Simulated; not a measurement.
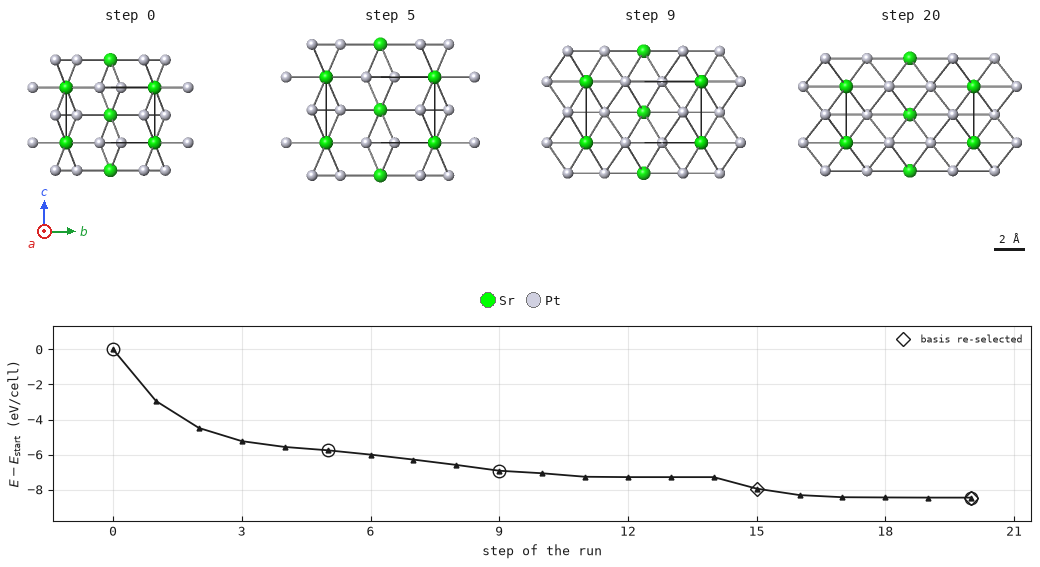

Frames of a relaxation of crystalline SrPt2 (built on the marcasite_58 type) (coarse preliminary run), marked on the history of the run. A ball-and-stick model of the cell of the calculation, seen along the a axis.

Case: marcasite type (Pnnm, No. 58).

Theory: DFT PBE, scalar-relativistic, plane waves, PAW. (plane-wave cutoff 420 eV; k-point mesh 4 × 4 × 4; occupations gaussian; smearing width 0.1 eV; no spin polarisation; cell and atoms relaxed; force threshold 0.04 eV/Å; at most 70 steps)

Question: What happens along the run?

Answer: The energy falls by 8.461 eV per cell of the calculation in 18 accepted moves (20 points after the start). Largest force component: 0.9 eV/Å at the start, 0.029 eV/Å at the end. Pressure: 39.58 GPa at the start and 0.07 GPa at the end. The SCF was repeated twice at an unchanged geometry on a basis and grid sized afresh for the cell, which shifted the energy by 0.657 eV per cell of the calculation at most. The largest moves relative to the cell, 0.86 Å, are those of Pt atoms. Sr stays in place. The volume changes by +14.1 %, with a 4.979 → 3.865 Å (−22.4 %), b 6.077 → 8.765 Å (+44.2 %), c 3.794 → 3.866 Å (+1.9 %). Some distances before and after: Pt–Sr 4.038 → 3.086 Å, Pt–Sr 2.523 → 3.086 Å, Pt–Sr 2.509 → 2.950 Å, Pt–Pt 2.481 → 2.865 Å. New near contacts form: Pt–Sr (4.04 → 3.09 Å). Bond angles that change, for instance: Sr–Pt–Pt 103.0° → 180.0°, Sr–Pt–Pt 107.6° → 62.3°, Pt–Sr–Pt 88.1° → 62.3°. The space group (tolerance 0.01 Å) goes from Pnnm (No. 58) to I4/mmm (No. 139). Energy changes below include the shifts from bases selected anew. From step 0 to 5: Pt atoms move most (0.17 Å), volume +38.8 %, energy −5.757 eV per cell of the calculation. From step 5 to 9: Pt atoms move most (0.38 Å), volume −20.4 %, energy −1.168 eV per cell of the calculation. From step 9 to 20: Pt atoms move most (0.34 Å), volume +3.2 %, energy −1.536 eV per cell of the calculation.

```json
{"step": "0", "E − E(0), meV/atom": "0.00", "largest force component, eV/Å": "0.9013", "pressure, GPa": "39.58", "volume, Å³/atom": "19.135", "note": ""}
{"step": "1", "E − E(0), meV/atom": "-490.66", "largest force component, eV/Å": "0.8110", "pressure, GPa": "19.63", "volume, Å³/atom": "21.735", "note": ""}
{"step": "2", "E − E(0), meV/atom": "-747.19", "largest force component, eV/Å": "0.4576", "pressure, GPa": "9.83", "volume, Å³/atom": "24.066", "note": ""}
{"step": "3", "E − E(0), meV/atom": "-872.65", "largest force component, eV/Å": "0.1914", "pressure, GPa": "3.89", "volume, Å³/atom": "25.991", "note": ""}
{"step": "4", "E − E(0), meV/atom": "-927.93", "largest force component, eV/Å": "0.1168", "pressure, GPa": "-0.56", "volume, Å³/atom": "26.999", "note": ""}
{"step": "5", "E − E(0), meV/atom": "-959.57", "largest force component, eV/Å": "0.1812", "pressure, GPa": "-2.40", "volume, Å³/atom": "26.556", "note": ""}
{"step": "6", "E − E(0), meV/atom": "-1000.74", "largest force component, eV/Å": "0.2444", "pressure, GPa": "-2.09", "volume, Å³/atom": "25.341", "note": ""}
{"step": "7", "E − E(0), meV/atom": "-1048.21", "largest force component, eV/Å": "0.3799", "pressure, GPa": "-2.31", "volume, Å³/atom": "24.103", "note": ""}
{"step": "8", "E − E(0), meV/atom": "-1098.87", "largest force component, eV/Å": "0.4530", "pressure, GPa": "-2.04", "volume, Å³/atom": "22.754", "note": ""}
{"step": "9", "E − E(0), meV/atom": "-1154.17", "largest force component, eV/Å": "0.3593", "pressure, GPa": "1.49", "volume, Å³/atom": "21.148", "note": ""}
{"step": "10", "E − E(0), meV/atom": "-1178.29", "largest force component, eV/Å": "0.4161", "pressure, GPa": "-0.65", "volume, Å³/atom": "20.690", "note": ""}
{"step": "11", "E − E(0), meV/atom": "-1211.63", "largest force component, eV/Å": "0.2605", "pressure, GPa": "1.06", "volume, Å³/atom": "21.048", "note": ""}
{"step": "12", "E − E(0), meV/atom": "-1214.97", "largest force component, eV/Å": "0.0618", "pressure, GPa": "0.18", "volume, Å³/atom": "21.074", "note": ""}
{"step": "13", "E − E(0), meV/atom": "-1215.11", "largest force component, eV/Å": "0.0207", "pressure, GPa": "-0.17", "volume, Å³/atom": "21.056", "note": ""}
{"step": "14", "E − E(0), meV/atom": "-1215.16", "largest force component, eV/Å": "0.0007", "pressure, GPa": "0.06", "volume, Å³/atom": "21.037", "note": ""}
{"step": "15", "E − E(0), meV/atom": "-1324.62", "largest force component, eV/Å": "0.1404", "pressure, GPa": "6.38", "volume, Å³/atom": "21.037", "note": "same geometry, new basis"}
{"step": "16", "E − E(0), meV/atom": "-1386.02", "largest force component, eV/Å": "0.0303", "pressure, GPa": "2.92", "volume, Å³/atom": "21.534", "note": ""}
{"step": "17", "E − E(0), meV/atom": "-1406.29", "largest force component, eV/Å": "0.0837", "pressure, GPa": "-0.25", "volume, Å³/atom": "22.206", "note": ""}
{"step": "18", "E − E(0), meV/atom": "-1408.46", "largest force component, eV/Å": "0.0871", "pressure, GPa": "0.04", "volume, Å³/atom": "21.994", "note": ""}
{"step": "19", "E − E(0), meV/atom": "-1409.87", "largest force component, eV/Å": "0.0286", "pressure, GPa": "0.06", "volume, Å³/atom": "21.826", "note": ""}
{"step": "20", "E − E(0), meV/atom": "-1410.14", "largest force component, eV/Å": "0.0288", "pressure, GPa": "0.07", "volume, Å³/atom": "21.826", "note": "same geometry, new basis"}
```

Limits of the set-up: the k-point mesh may be coarse for a cell with partly filled bands.

Timing: the PBE cell relaxation behind this (6 atoms in its input) took 3.2 min on one thread of Arm Neoverse V2, with a peak memory of 0.45 GiB. Launch command: `dft run input.yaml --threads 1 --pin off --max-ram 2560MiB --backend cpu --events-out ev --progress --plain --runs-dir out`. The host was shared, so the time is rough. The program was a development build.
